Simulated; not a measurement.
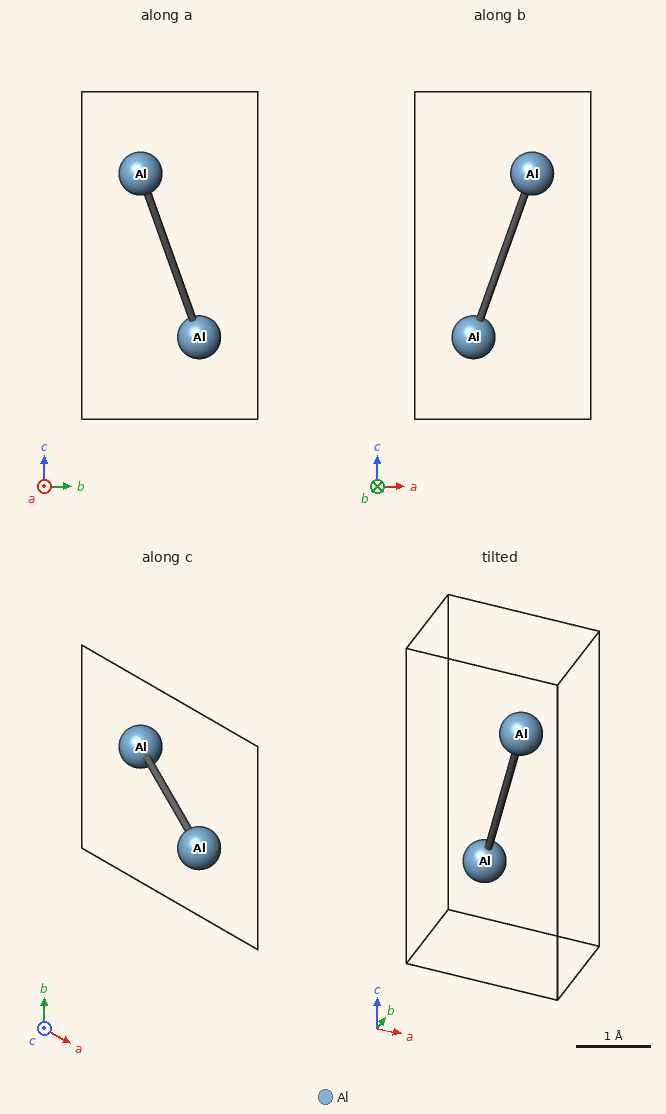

Drawn in the ball-and-stick manner and seen along the a axis, along the b axis, along the c axis and slightly off an axis. The parallelepiped is the conventional unit cell.

Lattice parameters: a = 2.7582 Å, b = 2.7582 Å, c = 4.4480 Å, α = 90.000°, β = 90.000°, γ = 120.000°.

**Write down what is shown as a CIF in P1 with every atom of the cell.**

```cif
data_structure
_symmetry_space_group_name_H-M 'P 1'
_symmetry_Int_Tables_number 1
_cell_length_a 2.7582
_cell_length_b 2.7582
_cell_length_c 4.4480
_cell_angle_alpha 90.000
_cell_angle_beta 90.000
_cell_angle_gamma 120.000
_cell_volume 29.31
loop_
_atom_site_label
_atom_site_type_symbol
_atom_site_fract_x
_atom_site_fract_y
_atom_site_fract_z
_atom_site_occupancy
Al1 Al 0.3333 0.6667 0.2500 1
Al2 Al 0.6667 0.3333 0.7500 1
```

Starting structure: a structure type filled with this element by a generator (whether the element takes this form wasn't checked). Earlier steps of the study may have refined or changed the cell and positions. The program was used for an electronic-structure calculation on it.

At this level of theory the cell isn't at rest (compressed, at 8 GPa), so its distances can differ from those at equilibrium, the more so the softer the solid.

Timing: the run behind this (2 atoms in its input) took 0.85 s of wall time on 2 threads of Arm Neoverse V2. The host was shared with other jobs. The program was a development build.
